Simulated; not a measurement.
WS

Input

```
crystal:
  lattice:
    - [3.222814923, 0.0, 0.0]
    - [-1.6114074615, 2.791039595, 0.0]
    - [0.0, 0.0, 6.3091055689]
  atoms:
    - { symbol: W, position: [0.0, 0.0, 0.0] }
    - { symbol: W, position: [0.0, 0.0, 0.5] }
    - { symbol: S, position: [0.3333333333, 0.6666666667, 0.25] }
    - { symbol: S, position: [0.6666666667, 0.3333333333, 0.75] }
basis:
  ecutwfc: 420
kpoints:
  mp_grid: { grid: [18, 18, 8] }
hamiltonian:
  xc: pbesol
scf:
  occupations: { method: gaussian, width: 0.1 }
output:
  forces: true
  stress: true
  eigenvalues: true
  write_density: true
  write_potential: true
  elf: true
  volumetric_format: npy
relax:
  adjacent_minimum: "off"
  f_tol: 0.01
  max_steps: 80
  cell: { stress_tol: 0.05 }
```

Launched as:

```sh
dft run input.yaml --threads 1 --pin off --max-ram 2560MiB --backend cpu --events-out ev --progress --plain --runs-dir out
```

Below, planes, directions and counts refer to the conventional cell (a = 3.12 Å, b = 3.12 Å, c = 6.69 Å, α = 90.00°, β = 90.00°, γ = 120.00°).

The fields are those of the relaxed geometry.

Space group P6₃/mmc; started from the nickel arsenide prototype, which need not be the ambient phase.

Theory: DFT PBEsol, scalar-relativistic, plane waves, PAW.

The density is the valence pseudo-density of a PAW calculation; it isn't the true density close to the nuclei.

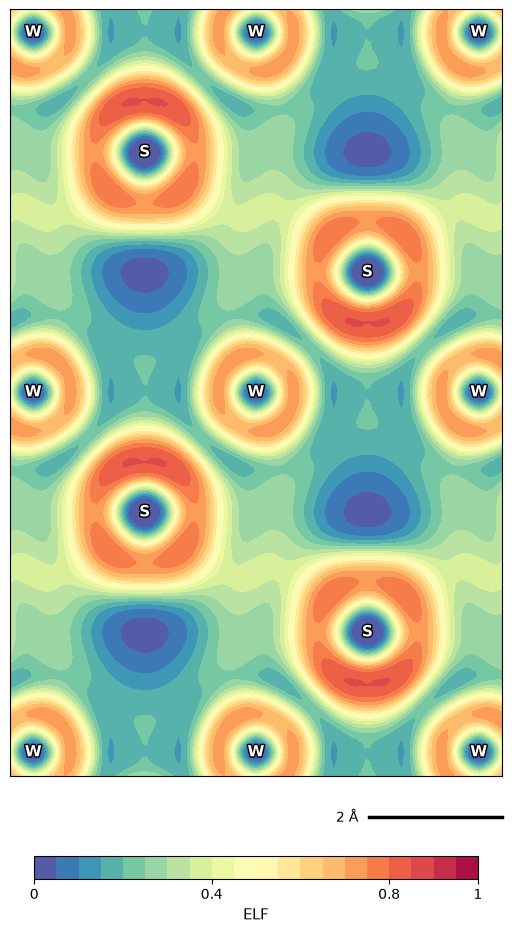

Figure 1. ELF on the (110) plane of the conventional cell.

**Describe what can be read from this map.**

The plane passes through W and S nuclei. W–S (2.46 Å): the ELF peaks at about 0.85 in the valence shell of S, 0.8 Å from its nucleus, and is about 0.35 at the midpoint. The features right at W lie inside the PAW spheres, where the map follows smoothed inner orbitals and isn't to be read closely.

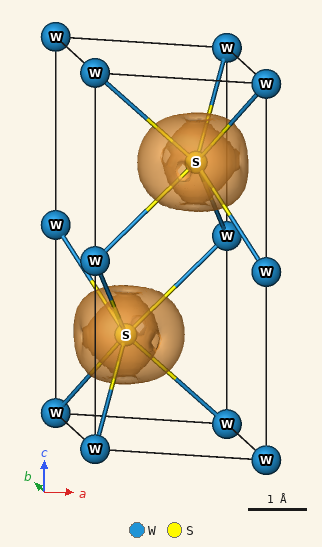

Figure 2. Isosurface of the electron localisation function at 0.75 (orange), seen slightly off an axis. Only the valence region is drawn (cores and ρ < 0.01 e/Å³ removed). Sticks mark near contacts.

**Describe the localisation domains.**

The ELF exceeds this value in two regions wrapped around S (the valence shell of each), counted in one cell of 4 atoms. Regions shared between cells count once.

**Does the calculation give a band gap?**

It has no gap at the Fermi level in this calculation; for some compounds with open d or f shells that is a failure of the functional, or of the magnetic order tried, and not a property.

Cost: a run of the PBEsol cell relaxation behind this (4 atoms in its input) took 96 s of wall time on one thread of Intel Xeon at 2.7 GHz, with a peak memory of 0.54 GiB. The host was shared, and the program was a development build.
